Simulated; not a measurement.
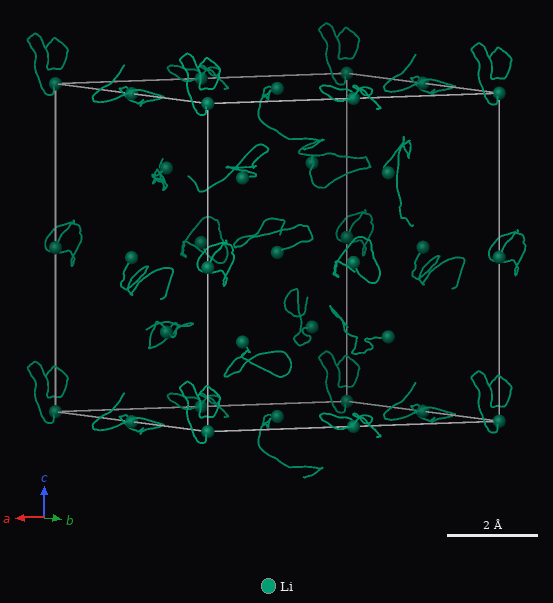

A Born-Oppenheimer molecular dynamics run of a 16-atom cell of Li, 250 fs long. The cell was cut from the bcc crystal. Lines trace each atom's path, in the colour of its element; spheres stand at the starting positions. Seen from a free direction in the simulation cell.

Theory: DFT PBE, scalar-relativistic, plane waves, PAW. Run with plane-wave cutoff 420 eV; k-point mesh 2 × 2 × 2; Fermi-Dirac smearing 0.16 eV; volume 1.15 times that of the reference cell; Langevin thermostat (NVT); set temperature 1800 K; time step 1 fs; friction 0.02 per fs.

Input file:
```yaml
crystal:
  lattice:
    - [7.312873, 0.0, 0.0]
    - [0.0, 7.312873, 0.0]
    - [0.0, 0.0, 7.312873]
  atoms:
    - { symbol: Li, position: [0.0, 0.0, 0.0] }
    - { symbol: Li, position: [0.5, 0.0, 0.0] }
    - { symbol: Li, position: [0.0, 0.5, 0.0] }
    - { symbol: Li, position: [0.0, 0.0, 0.5] }
    - { symbol: Li, position: [0.25, 0.25, 0.25] }
    - { symbol: Li, position: [0.5, 0.5, 0.0] }
    - { symbol: Li, position: [0.5, 0.0, 0.5] }
    - { symbol: Li, position: [0.75, 0.25, 0.25] }
    - { symbol: Li, position: [0.0, 0.5, 0.5] }
    - { symbol: Li, position: [0.25, 0.75, 0.25] }
    - { symbol: Li, position: [0.25, 0.25, 0.75] }
    - { symbol: Li, position: [0.5, 0.5, 0.5] }
    - { symbol: Li, position: [0.75, 0.75, 0.25] }
    - { symbol: Li, position: [0.75, 0.25, 0.75] }
    - { symbol: Li, position: [0.25, 0.75, 0.75] }
    - { symbol: Li, position: [0.75, 0.75, 0.75] }
basis:
  ecutwfc: 420.0
kpoints:
  mp_grid: { grid: [2, 2, 2] }
hamiltonian:
  xc: pbe
scf:
  occupations: { method: fermi_dirac, width: 0.16 }
  lower_state_search: "off"
md:
  timestep: 1
  n_steps: 250
  ensemble: nvt_langevin
  temperature: 1800.0
  initial_velocities: maxwell_boltzmann
  seed: 546118
  friction: 0.02
```

Launched with:
```bash
dft run input.yaml --threads 1 --pin off --max-ram 3072MiB --backend cpu --events-out ev --progress --plain --runs-dir out
```

> What do the traces tell about the motion?

In the second half of the run the atoms are, in the root-mean-square, this far from where they began (common drift taken out): Li 0.92 Å. Against the typical shortest distance between atoms in the first frame, about 3.2 Å these are large excursions, but over 250 fs one can't yet tell strong vibration from the start of diffusion. The mean temperature in the second half is 1883 K (standard deviation 290 K). The potential energy still changes at the end, so equilibrium isn't shown. The potential energy in the second half lies on average 244 meV per atom above the first frame.

Limits of the set-up: the k-point mesh may be coarse for a cell with partly filled bands.

The run took 12 min on 1 thread of Intel(R) Xeon(R) Platinum 8488C (Sapphire Rapids) (shared host), peak memory 0.66 GiB.
